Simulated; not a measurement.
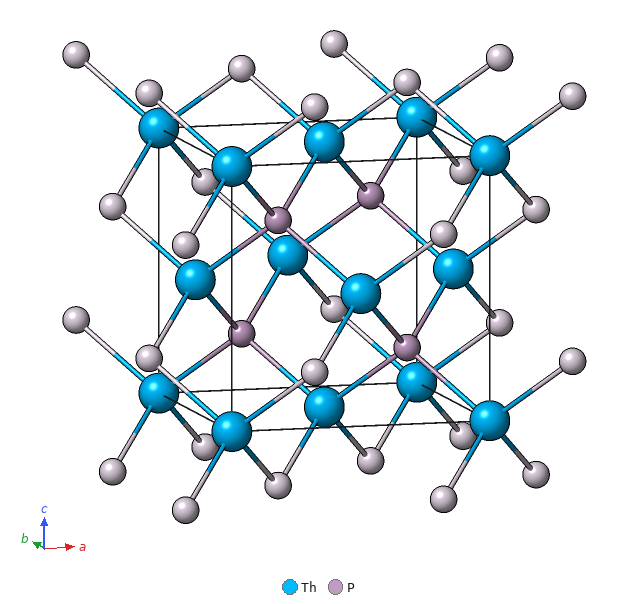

Ball-and-stick representation of a periodic structure, projected slightly off an axis. The outline marks the conventional unit cell. Bonded atoms from the next cells complete the picture, in fainter colours.

ThP, zinc blende (sphalerite type), space group F-43m (No. 216), a = 6.438 Å, b = 6.438 Å, c = 6.438 Å, α = 90.00°, β = 90.00°, γ = 90.00°. Starting structure: a structure type filled with these elements by a generator (whether the compound takes this form wasn't checked). Earlier steps of the study may have refined or changed the cell and positions. It went into a calculation with the program.

This one geometry was computed with an electronic-structure code (DFT, plane waves, PAW) at five levels of theory: PBE, LDA, PBEsol, r2SCAN and PBE with spin-orbit coupling.

Which level gives the highest pressure at this volume, and what does that say about its equilibrium volume?

Answer. Highest: PBE (0.0 GPa), r2SCAN (0.3 GPa) and PBE with spin-orbit coupling (-0.2 GPa), which points to the largest equilibrium volume. Lowest, with the smallest volume: LDA (-3.2 GPa). Levels within 0.5 GPa of each other can't be told apart.

How does the band gap change with the level of theory?

Answer. All levels give a metal.

Collect the results in a table.

Answer.
| level | cutoff (eV) | k-mesh of the run's cell | gap (eV) | pressure (GPa) |
| --- | --- | --- | --- | --- |
| PBE | 420 | 10×10×10 | metal | 0.0 |
| LDA | 420 | 10×10×10 | metal | -3.2 |
| PBEsol | 420 | 10×10×10 | metal | -2.1 |
| r2SCAN | 500 | 10×10×10 | metal | 0.3 |
| PBE with spin-orbit coupling | 420 | 10×10×10 | metal | -0.2 |

Gaps are taken on the k-mesh, the band path or extra points of each run.

Wall time of the runs with 2 atoms in the input: LDA single point, 3.3 s; PBEsol single point, 3.4 s; r2SCAN single point, 9.8 s; PBE single point with spin-orbit coupling, 19 s; PBE single point, 20 s. They ran on 2 threads of Arm Neoverse V1. Launch command: `dft run input.yaml --threads 2 --pin off --max-ram 3072MiB --backend cpu --events-out ev --progress --plain --runs-dir out`. Each time covers all that its run computed. The hosts were shared, so the times are rough. The program was a development build.
